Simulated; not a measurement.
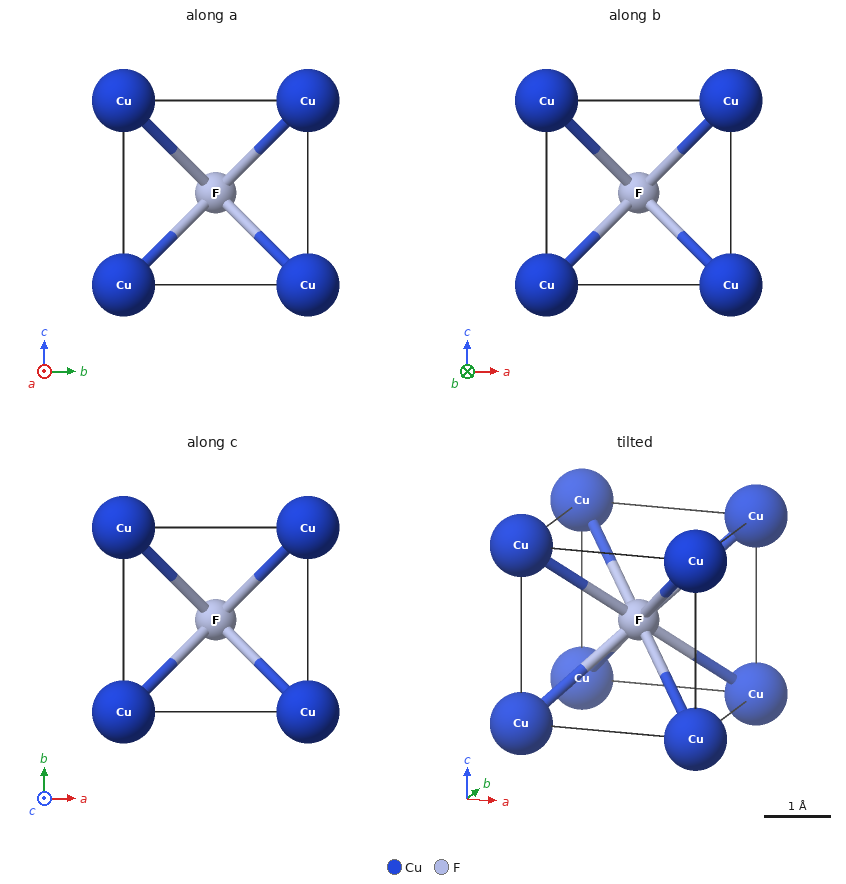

Ball-and-stick drawing of the structure, looking along the a axis, along the b axis, along the c axis and slightly off an axis. The edges of the conventional unit cell are marked.

Lattice parameters: a = 2.7941 Å, b = 2.7941 Å, c = 2.7941 Å, α = 90.000°, β = 90.000°, γ = 90.000°.

Question: Reconstruct the structure as a CIF with its space group and independent sites.

Answer:
```cif
data_structure
_symmetry_space_group_name_H-M 'P m -3 m'
_symmetry_Int_Tables_number 221
_cell_length_a 2.7941
_cell_length_b 2.7941
_cell_length_c 2.7941
_cell_angle_alpha 90.000
_cell_angle_beta 90.000
_cell_angle_gamma 90.000
_cell_volume 21.81
loop_
_atom_site_label
_atom_site_type_symbol
_atom_site_symmetry_multiplicity
_atom_site_Wyckoff_symbol
_atom_site_fract_x
_atom_site_fract_y
_atom_site_fract_z
_atom_site_occupancy
Cu1 Cu 1 a 0.0000 0.0000 0.0000 1
F1 F 1 b 0.5000 0.5000 0.5000 1
```

Its origin is a random cell made by a generator, so it need not be a real form of the compound. Earlier steps of the study may have refined or changed the cell and positions. It was run through an electronic-structure code as a DFT input.

Timing: the PBE single point behind this (4 atoms in its input) took 3.6 s on one thread of Arm Neoverse N1, with a peak memory of 0.37 GiB. Command: `dft run input.yaml --threads 1 --pin off --max-ram 2048MiB --backend cpu --events-out ev --progress --plain --runs-dir out`. The host was shared with other jobs. The program was a development build.
